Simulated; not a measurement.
In4Sb3As

```yaml
crystal:
  lattice:
    - [4.61918, 0.00000, 0.00000]
    - [-2.30959, 4.00033, 0.00000]
    - [0.00000, 0.00000, 45.18326]
  atoms:
    - { symbol: As, position: [0.00000, 0.00000, 0.00036] }
    - { symbol: As, position: [0.66667, 0.33333, 0.33370] }
    - { symbol: As, position: [0.33333, 0.66667, 0.66703] }
    - { symbol: Sb, position: [0.66667, 0.33333, 0.08103] }
    - { symbol: Sb, position: [0.33333, 0.66667, 0.41436] }
    - { symbol: Sb, position: [0.00000, 0.00000, 0.74770] }
    - { symbol: Sb, position: [0.33333, 0.66667, 0.16654] }
    - { symbol: Sb, position: [0.00000, 0.00000, 0.49987] }
    - { symbol: Sb, position: [0.66667, 0.33333, 0.83321] }
    - { symbol: Sb, position: [0.00000, 0.00000, 0.25207] }
    - { symbol: Sb, position: [0.66667, 0.33333, 0.58540] }
    - { symbol: Sb, position: [0.33333, 0.66667, 0.91873] }
    - { symbol: In, position: [0.66667, 0.33333, 0.01719] }
    - { symbol: In, position: [0.33333, 0.66667, 0.35052] }
    - { symbol: In, position: [0.00000, 0.00000, 0.68385] }
    - { symbol: In, position: [0.33333, 0.66667, 0.10308] }
    - { symbol: In, position: [0.00000, 0.00000, 0.43641] }
    - { symbol: In, position: [0.66667, 0.33333, 0.76975] }
    - { symbol: In, position: [0.00000, 0.00000, 0.18874] }
    - { symbol: In, position: [0.66667, 0.33333, 0.52207] }
    - { symbol: In, position: [0.33333, 0.66667, 0.85541] }
    - { symbol: In, position: [0.66667, 0.33333, 0.27433] }
    - { symbol: In, position: [0.33333, 0.66667, 0.60766] }
    - { symbol: In, position: [0.00000, 0.00000, 0.94099] }
```

Space group R3m; started from the ordered alloy on zincblende lattice prototype, which need not be the ambient phase.

The calculation used an electronic-structure code, DFT, PBE, plane waves, PAW.

### What will maps of the valence pseudo-density and electron localisation function show?

In–As (2.68 Å): ρ at the midpoint is about 0.38 e/Å³; the ELF peaks at about 0.75 between the atoms.
In–Sb (2.87 Å): ρ is about 0.33 e/Å³ halfway; the ELF peaks at about 0.65 between the atoms.

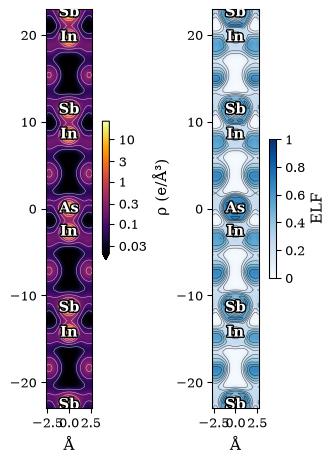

Computed valence pseudo-density and electron localisation function on the (100) plane of the conventional cell, in this order. 

Core electrons are frozen (PAW), and the valence fields are smoothed inside the atomic spheres.

Cost: the PBE relaxation behind this (8 atoms in its input) needed 29 s on 4 threads of AMD EPYC 9R45 (Zen 5), with a peak memory of 1 GiB. The command was `dft run input.yaml --threads 4 --pin off --max-ram 6451MiB --backend cpu --events-out ev --progress --plain --runs-dir out`. The host was shared, and the program was a development build.
